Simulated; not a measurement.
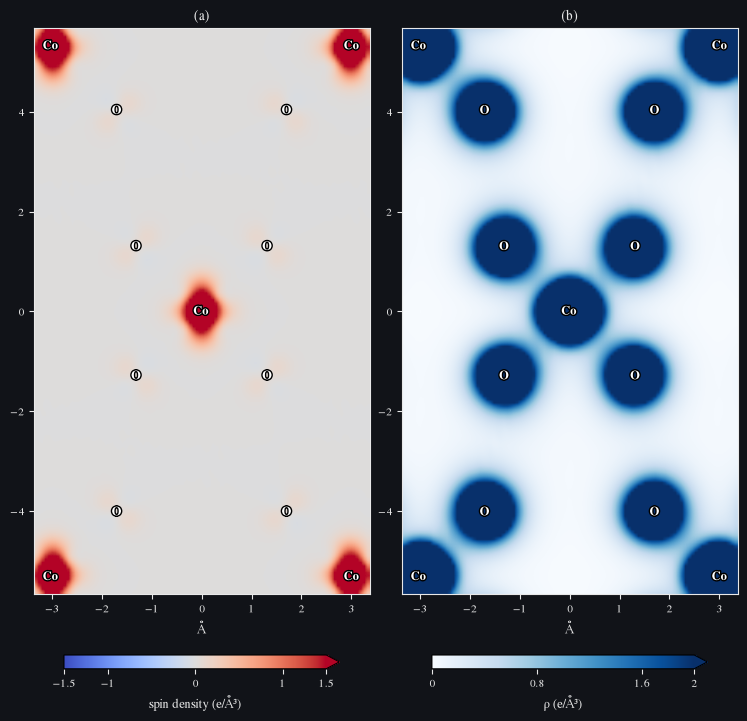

CoSb2O4. (a) spin density; (b) valence charge density (pseudo) on the (010) plane of the conventional cell.

Space group Fmmm; a generated structure, not necessarily the stable one; spin-polarised.

The calculation used DFT PBE, scalar-relativistic, plane waves, PAW.

Core electrons are frozen (PAW), and the valence fields are smoothed inside the atomic spheres.

Input

```
crystal:
  lattice:
    - [0.0, 3.3804657709, 5.3188783581]
    - [3.0157555739, 0.0, 5.3188783581]
    - [3.0157555739, 3.3804657709, 0.0]
  atoms:
    - { symbol: Co, position: [0.5, 0.5, 0.5], spin: 1.27 }
    - { symbol: Sb, position: [0.75, 0.75, 0.75] }
    - { symbol: Sb, position: [0.25, 0.25, 0.25] }
    - { symbol: O, position: [0.1604733386, 0.5959155271, 0.8395266614] }
    - { symbol: O, position: [0.5959155271, 0.1604733386, 0.4040844729] }
    - { symbol: O, position: [0.4040844729, 0.8395266614, 0.5959155271] }
    - { symbol: O, position: [0.8395266614, 0.4040844729, 0.1604733386] }
basis:
  ecutwfc: 420
kpoints:
  mp_grid: { grid: [8, 8, 8] }
hamiltonian:
  xc: pbe
scf:
  occupations: { method: gaussian, width: 0.1 }
output:
  forces: true
  stress: true
  eigenvalues: true
  populations: true
  write_density: true
  write_potential: true
  elf: true
  volumetric_format: npy
magnetization:
  spin_polarized: true
relax:
  adjacent_minimum: "off"
  f_tol: 0.001
  max_steps: 60
  cell: { stress_tol: 0.01 }
```

Command:

```sh
dft run input.yaml --threads 3 --pin off --max-ram 7680MiB --backend cpu --events-out ev --progress --plain --runs-dir out
```

Below, planes, directions and counts refer to the conventional cell (a = 6.03 Å, b = 6.76 Å, c = 10.64 Å, α = 90.00°, β = 90.00°, γ = 90.00°).

The fields are those of the relaxed geometry.

Describe what can be read from this map.

- The section cuts through Co and O sites.
- Co–O (1.84 Å): ρ is about 0.86 e/Å³ halfway.
- Between the atoms the lowest density in this plane is 0.008 e/Å³.
- The spin density sits on Co: +1.2 μB (×4) in one cell of 28 atoms: parallel moments, as they must be, since the calculation's own cell holds one magnetic site. The cell of the calculation (7 atoms) carries 1.4 μB of net spin moment.

The PBE cell relaxation behind this (7 atoms in its input) took 93 s of wall time on 3 threads of Arm Neoverse V1, with a peak memory of 0.9 GiB. The host was shared, and the program was a development build.
